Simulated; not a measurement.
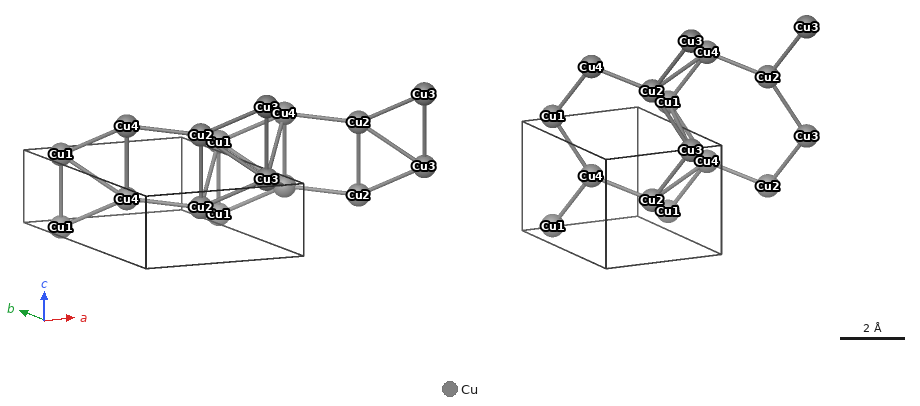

Two geometries of a crystal of Cu (built on the alpha-gallium_64 type) (coarse preliminary run), drawn at one scale. One is the start of a relaxation, the other its converged end. A ball-and-stick model of the cell of the calculation, repeated 2 × 1 × 2 with one cell outlined, seen from a free direction.

All numbers below come from DFT PBE, scalar-relativistic, plane waves, PAW. Settings: plane-wave cutoff 420 eV; k-point mesh 6 × 6 × 4; occupations gaussian; smearing width 0.1 eV; no spin polarisation; cell and atoms relaxed; force threshold 0.04 eV/Å; at most 70 steps.

**Which geometry has the lower energy?**

The left one is the relaxed one. Case: alpha-gallium type (Cmce, No. 64). The largest moves relative to the cell, 0.27 Å, are those of Cu1, Cu2, Cu3 and Cu4. Cu4 goes roughly along [1 −1 −3]. Cell: a = b 3.783 → 5.058 Å (+33.7 %), c 3.850 → 2.558 Å (−33.6 %), γ 118.9° → 129.5°. Volume +4.7 %. Near-neighbour distances that change, for instance: Cu1–Cu1 3.850 → 2.558 Å, Cu1–Cu2 3.177 → 2.509 Å, Cu1–Cu3 2.383 → 3.048 Å, Cu1–Cu3 (another image) 2.077 → 2.423 Å. New near contacts form: Cu1–Cu2 (3.18 → 2.51 Å), Cu3–Cu4 (3.18 → 2.51 Å). Bond angles that change, for instance: Cu4–Cu1–Cu4 113.1° → 61.5°, Cu3–Cu1–Cu4 106.5° → 149.3°, Cu2–Cu1–Cu4 61.8° → 74.9°. The space group (tolerance 0.01 Å) goes from Cmce (No. 64) to Fmmm (No. 69). Over 20 accepted moves (26 points after the start) the energy falls by 550 meV per atom. The largest force component goes from 1.3 to 0.0012 eV/Å. Pressure: 31.33 GPa at the start and −0.09 GPa at the end. The line search rejected the trial steps at points 7, 16, 24 of the run, counted from 0. The SCF was repeated 3 times at an unchanged geometry on a basis and grid sized afresh for the cell, which shifted the energy by 55.0 meV per atom at most.

Limits of the set-up: the k-point mesh may be coarse for a cell with partly filled bands.

Time and hardware: the PBE cell relaxation behind this (4 atoms in its input) needed 2.7 min on one thread (processor not recorded). The program was a development build.
